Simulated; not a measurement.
# Mending a band-structure calculation on Ru

System: Ru (Pm-3m, 1 atom in the cell).
Method of run A: DFT, PBEsol, plane waves, PAW, Ueff = 20 eV on Ru d, no spin polarisation.

Some settings of this run were made unusual or wrong on purpose. Text and figures count atoms from 1; the logs count them from 0 in places.

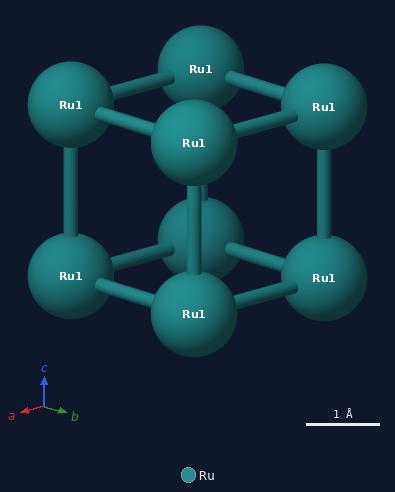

The input geometry (ball-and-stick view of the cell of the calculation, seen at an oblique angle; atoms are numbered from 1 in the order of the input). An atom can appear more than once, as a periodic image. Near neighbours in the periodic cell (some may lie outside the picture): Ru has 6 Ru at 2.48 Å.

## Input, run A
```yaml
crystal:
  lattice:
    - [2.4809232776, 0.0, 0.0]
    - [0.0, 2.4809232776, 0.0]
    - [0.0, 0.0, 2.4809232776]
  atoms:
    - { symbol: Ru, position: [0.0, 0.0, 0.0] }
kpoints:
  mp_grid: { grid: [15, 15, 15] }
  band_path:
    path:
      - [0.0, 0.0, 0.0]
      - [0.0, 0.5, 0.0]
      - [0.5, 0.5, 0.0]
      - [0.0, 0.0, 0.0]
      - [0.5, 0.5, 0.5]
      - [0.0, 0.5, 0.0]
      - [0.5, 0.5, 0.5]
      - [0.5, 0.5, 0.0]
    npoints: 8
scf:
  occupations: { method: fermi_dirac, width: 0.1 }
  max_iter: 75
hamiltonian:
  xc: pbesol
  pseudopotentials: { kind: paw }
  hubbard: { sites: [{ species: Ru, l: d, u_eff: 20.0 }] }
output:
  forces: true
  stress: true
  eigenvalues: true
  populations: true
```

Command:
```bash
dft run input.yaml --threads 1 --pin off --max-ram 2048MiB --backend cpu --events-out ev --progress --plain --runs-dir out
```

Hardware: 1 thread of Intel Xeon @ 2.50GHz (Skylake/Cascade Lake), 32 GiB of memory available, shared host.

## Output, shortened to warnings, some set-up lines, iterations and results (run A)
```
Basis set: ecut = 420 eV, 305 PW (Γ), exchange–correlation on 36×36×36 points (8 copies of the dense FFT grid, shifted against one another)
Symmetry: 48 space group operations
k-points: 120 of 3375
Initial density: superposition of atomic densities (chi_scale 0.1, normalization cell)
[...]
SCF iter   1: F=—  HF=-5796.056092 eV  |F-HF|=—  |Δ(HF+E_count)|=         —  Δρ=4.42e-2  dr2=2.48e-1  ethr=1.54e-3  ⟨swp⟩=1.0  Hψ=10149  notcnv=0
SCF iter   2: F=—  HF=-5796.212876 eV  |F-HF|=—  |Δ(HF+E_count)|=   1.57e-1  Δρ=1.47e-2  dr2=2.07e-2  ethr=1.54e-3  ⟨swp⟩=2.6  Hψ=2338  notcnv=0
SCF iter   3: F=—  HF=-5796.338512 eV  |F-HF|=—  |Δ(HF+E_count)|=   1.26e-1  Δρ=8.66e-3  dr2=9.75e-3  ethr=1.29e-4  ⟨swp⟩=1.1  Hψ=1798  notcnv=0
SCF iter   4: F=—  HF=-5796.336773 eV  |F-HF|=—  |Δ(HF+E_count)|=   1.74e-3  Δρ=1.20e-3  dr2=7.71e-5  ethr=6.09e-5  ⟨swp⟩=2.9  Hψ=2716  notcnv=0
SCF iter   5: F=—  HF=-5796.337712 eV  |F-HF|=—  |Δ(HF+E_count)|=   9.40e-4  Δρ=1.41e-3  dr2=7.49e-5  ethr=4.82e-7  ⟨swp⟩=2.0  Hψ=1868  notcnv=0
[... 6 lines ...]
SCF iter   3: F=—  HF=-5800.328272 eV  |F-HF|=—  |Δ(HF+E_count)|=   2.38e-2  Δρ=7.07e-3  dr2=4.25e-3  ethr=3.54e-5  ⟨swp⟩=1.1  Hψ=1663  notcnv=0
SCF iter   4: F=—  HF=-5800.360089 eV  |F-HF|=—  |Δ(HF+E_count)|=   3.18e-2  Δρ=9.81e-4  dr2=9.07e-5  ethr=2.66e-5  ⟨swp⟩=2.1  Hψ=3135  notcnv=0
SCF iter   5: F=—  HF=-5800.360160 eV  |F-HF|=—  |Δ(HF+E_count)|=   7.15e-5  Δρ=1.83e-4  dr2=4.41e-6  ethr=5.67e-7  ⟨swp⟩=2.3  Hψ=2319  notcnv=0
SCF iter   6: F=-5800.360176 eV  HF=-5800.360176 eV  |F-HF|=2.69e-8  |Δ(HF+E_count)|=   1.60e-5  Δρ=2.00e-5  dr2=4.17e-8  ethr=6.25e-10  ⟨swp⟩=4.5  Hψ=8534  notcnv=0
SCF 2 converged in 6 iterations: F = -5800.360176 eV  dr2 = 4.17e-8
The result is that of the SCF that stage 1 started: 4.0 eV lower in free energy than the state whose close was followed first; 8 iterations were spent on what was left
NSCF: frozen V_eff on 57 k-points
SCF converged after 6 iterations
Free energy (F): -5800.360176 eV
Harris-Foulkes:  -5800.360176 eV  (|F-HF|=2.69e-8)
Internal energy: -5800.332852 eV  (E = F + TS)
E sigma→0 (E₀):  -5800.346514 eV
Entropy (-TS):   -0.027325 eV (-27.325 meV/atom)
Fermi energy:    20.830389 eV
--- Per-component energies (eV) ---
  E_band       = -136.252895
  E_kinetic    = 525.417199
  E_local      = -1484.071380  (includes V_loc(G=0)·N_el)
  E_nonlocal   = 357.424193
  E_hartree    = 493.646247
  E_xc         = -189.086532
  E_vxc        = -238.122114  (∫ρ·V_xc dr)
  E_hubbard    = 8.656641  (on-site DFT+U / exact-exchange correction)
  E_vhub       = -54.291495  (the Hubbard potential's part of the band-sum identity)
  E_paw        = -3404.656291  (= ΣΔE_a)
  E_vpaw       = -229.909259  (= ΣTr[D̂ρ^β])
  E_aug_tail   = -0.000189  (compensation charges beyond the density's cutoff)
  E_ewald      = -2107.916036
  E_core_change = 0.253296  (= ΣΔE_core)
  E_smearing   = -0.027325  (= −TS)
  E_closure    = -0.000000  (closes the sum)
  Σ components = -5800.360176   (vs F -5800.360176, Δ=0.00e0)
--- Forces (eV/Å), atoms counted from 1 ---
  atom   1  Ru     0.00000000     0.00000000    -0.00000000
  max |Σ_I F_I| component: 1.85e-32 eV/Å
--- Stress (GPa, compression-positive) ---
       84.273186       0.000000       0.000000
       -0.000000      84.273186       0.000000
        0.000000       0.000000      84.273186
  P = ⅓ Tr σ = 84.2732 GPa (842.732 kbar)
Occupation matrices written to [file]
--- Löwdin populations: 1 site ---
  site symbol       q [e]
     0     Ru     15.9686
  spilling = 0.001963 (of n_electrons = 16.000000)
```

Q: Diagnose this run and give a change of the input that cures it.

A: The input was spoiled on purpose: an enormous or negative U (`hamiltonian.hubbard`). Such a U lies far outside the physical range. The run converged all the same; its numbers are those of the faulty input and shouldn't be used. Warnings of the run: a screening estimate came out negative during mixing.

A run of the same system that converges differs from this input as follows (lines with − go, lines with + come):
```diff
-  max_iter: 75
-  hubbard: { sites: [{ species: Ru, l: d, u_eff: 20.0 }] }
+  dos: { projected: true, de: 0.2, e_range: [-14, 8] }
```

## Output, shortened to warnings, some set-up lines, iterations and results (run B)
```
Basis set: ecut = 420 eV, 305 PW (Γ), exchange–correlation on 36×36×36 points (8 copies of the dense FFT grid, shifted against one another)
Symmetry: 48 space group operations
k-points: 120 of 3375
Initial density: superposition of atomic densities (neutral atoms: chi_scale 0, normalization atom), corrected by the library's trained network
[...]
SCF iter   1: F=—  HF=-5815.309818 eV  |F-HF|=—  |Δ(HF+E_count)|=         —  Δρ=1.20e-2  dr2=1.37e-2  ethr=1.77e-3  ⟨swp⟩=5.1  Hψ=8170  notcnv=0
SCF iter   2: F=—  HF=-5815.305606 eV  |F-HF|=—  |Δ(HF+E_count)|=   4.21e-3  Δρ=5.07e-3  dr2=1.99e-3  ethr=8.53e-5  ⟨swp⟩=1.2  Hψ=2626  notcnv=0
SCF iter   3: F=—  HF=-5815.305266 eV  |F-HF|=—  |Δ(HF+E_count)|=   3.40e-4  Δρ=7.74e-4  dr2=3.15e-5  ethr=1.25e-5  ⟨swp⟩=2.2  Hψ=2268  notcnv=0
SCF iter   4: F=—  HF=-5815.305333 eV  |F-HF|=—  |Δ(HF+E_count)|=   6.78e-5  Δρ=1.01e-4  dr2=1.23e-6  ethr=1.97e-7  ⟨swp⟩=2.7  Hψ=2281  notcnv=0
SCF iter   5: F=-5815.305333 eV  HF=-5815.305333 eV  |F-HF|=1.09e-8  |Δ(HF+E_count)|=   3.06e-7  Δρ=1.69e-5  dr2=2.24e-8  ethr=7.72e-9  ⟨swp⟩=2.9  Hψ=2466  notcnv=0
SCF iter   6: F=-5815.305333 eV  HF=-5815.305333 eV  |F-HF|=1.46e-10  |Δ(HF+E_count)|=   3.46e-9  Δρ=2.41e-6  dr2=2.89e-10  ethr=1.40e-10  ⟨swp⟩=2.0  Hψ=4619  notcnv=0
SCF 1 converged in 6 iterations: F = -5815.305333 eV  dr2 = 2.89e-10
NSCF: frozen V_eff on 57 k-points
SCF converged after 6 iterations
Free energy (F): -5815.305333 eV
Harris-Foulkes:  -5815.305333 eV  (|F-HF|=1.46e-10)
Internal energy: -5815.259333 eV  (E = F + TS)
E sigma→0 (E₀):  -5815.282333 eV
Entropy (-TS):   -0.046000 eV (-46.000 meV/atom)
Fermi energy:    20.444509 eV
--- Per-component energies (eV) ---
  E_band       = -99.952007
  E_kinetic    = 516.070717
  E_local      = -1461.962650  (includes V_loc(G=0)·N_el)
  E_nonlocal   = 347.445196
  E_hartree    = 480.279647
  E_xc         = -188.811409
  E_vxc        = -237.809035  (∫ρ·V_xc dr)
  E_paw        = -3400.617917  (= ΣΔE_a)
  E_vpaw       = -224.254852  (= ΣTr[D̂ρ^β])
  E_aug_tail   = -0.000177  (compensation charges beyond the density's cutoff)
  E_ewald      = -2107.916036
  E_core_change = 0.253296  (= ΣΔE_core)
  E_smearing   = -0.046000  (= −TS)
  E_closure    = -0.000000  (closes the sum)
  Σ components = -5815.305333   (vs F -5815.305333, Δ=0.00e0)
--- Forces (eV/Å), atoms counted from 1 ---
  atom   1  Ru    -0.00000000     0.00000000     0.00000000
  max |Σ_I F_I| component: 2.05e-33 eV/Å
--- Stress (GPa, compression-positive) ---
        0.019304      -0.000000       0.000000
       -0.000000       0.019304       0.000000
        0.000000       0.000000       0.019304
  P = ⅓ Tr σ = 0.0193 GPa (0.193 kbar)
--- Löwdin populations: 1 site ---
  site symbol       q [e]
     0     Ru     15.9376
  spilling = 0.003901 (of n_electrons = 16.000000)
```

## The two runs side by side

```tsv
quantity	run A	run B
outcome	converged	converged
free energy per atom (eV)	−5800.3602	−5815.3053
energy per atom, smearing taken to zero (eV)	−5800.3465	−5815.2823
pressure (GPa)	84.27	0.02
largest force (eV/Å)	0.000	0.000
SCF iterations	–	6
irreducible k-points	120	120
plane waves at Γ	305	305
wall time (shared host)	12 s	2.3 s
```

The total energies belong to different models, so their difference says nothing on which is more stable or more accurate. The pressure goes from 84.27 to 0.02 GPa. On the same kind of shared host run B took about 0.19 times as long. The two runs start from different initial densities, which also moves the count.
